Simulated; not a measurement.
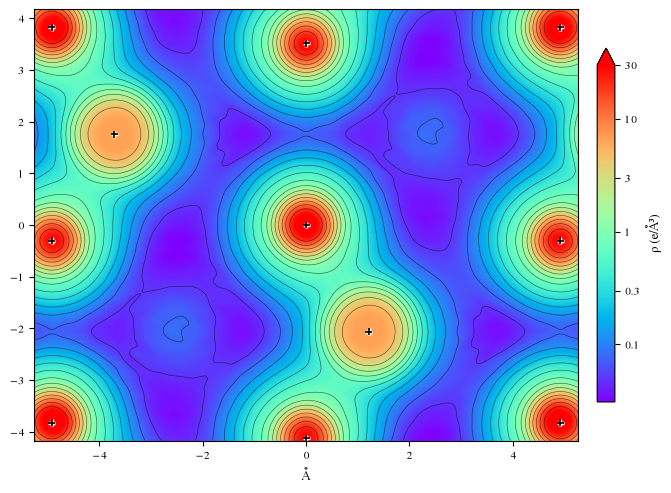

The valence electron density on a plane through atoms (crosses mark nuclei in the plane).

These are results of DFT, PBEsol, plane waves, PAW, not measurements.

Candidates:
A. MoWSe$_{4}$, a = 5.41 Å, b = 5.41 Å, c = 9.84 Å, α = 90.00°, β = 90.00°, γ = 90.00°. Space group I-4; a cell that goes back to a database of computed crystals (as listed there, or changed since), not necessarily the ambient phase; started from the InPS4-82 prototype, which need not be the ambient phase; computed without spin polarisation.
B. Tl$_{2}$S, a = 4.14 Å, b = 7.14 Å, c = 12.09 Å, α = 84.50°, β = 80.32°, γ = 89.80°. Space group P-1; a cell that goes back to a database of computed crystals (as listed there, or changed since), not necessarily the ambient phase; started from the K2O-12 prototype, which need not be the ambient phase; changed on purpose from its base cell (shaken).

Q: Which candidate gave the map?

A: Candidate A: MoWSe$_{4}$ on the (110) plane of the conventional cell, which holds Mo and Se. Mo–Se (2.40 Å): the density is about 0.67 e/Å³ at the midpoint.

Cost: of two timed runs behind this (PBEsol relaxation; inputs of 6 to 12 atoms), the shorter needed 25 s of wall time and the longer 53 s, on 2 threads of AMD EPYC 7R13 (Zen 3), plus one NVIDIA H100 GPU for one of the runs. The hosts were shared with other jobs. The program was a development build.
